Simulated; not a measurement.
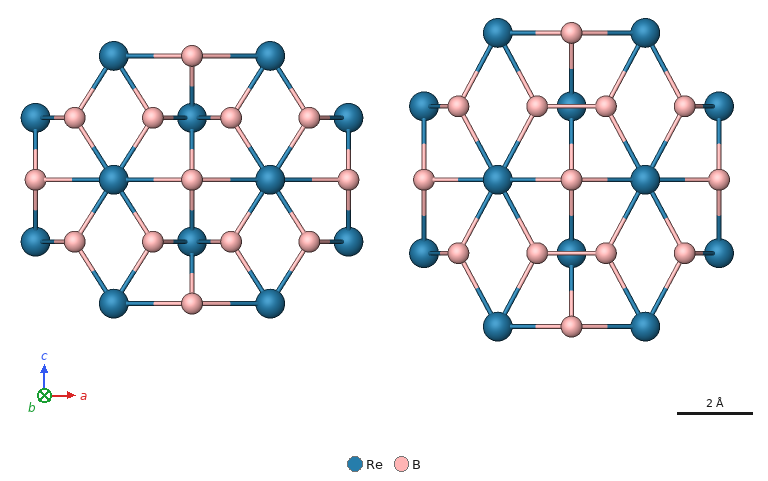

Two geometries of crystalline ReB$_{2}$ (built on the random type) (coarse preliminary run), drawn at one scale. One is the start of a relaxation, the other its converged end. A ball-and-stick model of the atoms within 5.0 Å of the atom that moves most (axes of the cell of the calculation), seen along the b axis.

The calculation used DFT PBE, scalar-relativistic, plane waves, PAW. (plane-wave cutoff 420 eV; k-point mesh 4 × 4 × 6; occupations gaussian; smearing width 0.1 eV; no spin polarisation; cell and atoms relaxed; force threshold 0.04 eV/Å; at most 70 steps)

Question: Which of the two is the end point?

Answer: The right one is the relaxed one. Case: random cell with space group P4_2/mmc (No. 131). The largest moves relative to the cell, 0.068 Å, are those of B atoms. Re stays in place. Cell: a = b 4.227 → 3.986 Å (−5.7 %), c 3.347 → 3.968 Å (+18.6 %). Volume +5.4 %. Near-neighbour distances that change, for instance: B–Re 1.979 → 2.251 Å, B–B 2.113 → 1.858 Å, B–Re 2.363 → 2.199 Å. Bond angles that change, for instance: Re–B–Re 115.5° → 123.6°, Re–B–Re 126.9° → 130.0°, Re–B–Re 103.8° → 101.5°. The space group stays P4_2/mmc (No. 131). The energy falls by 684 meV per atom in 6 accepted moves (8 points after the start). Largest force component: 4 eV/Å at the start, 0.026 eV/Å at the end. Pressure: 37.55 GPa at the start and 0.00 GPa at the end. At 2 points the geometry stayed and the basis and grid were re-selected for the new cell (energy shift of 7.1 meV per atom at most each time). The run took 13 s on 1 thread of Intel(R) Xeon(R) 6975P-C (Granite Rapids) (shared host), peak memory 0.39 GiB.

Limits of the set-up: the k-point mesh may be coarse for a cell with partly filled bands.
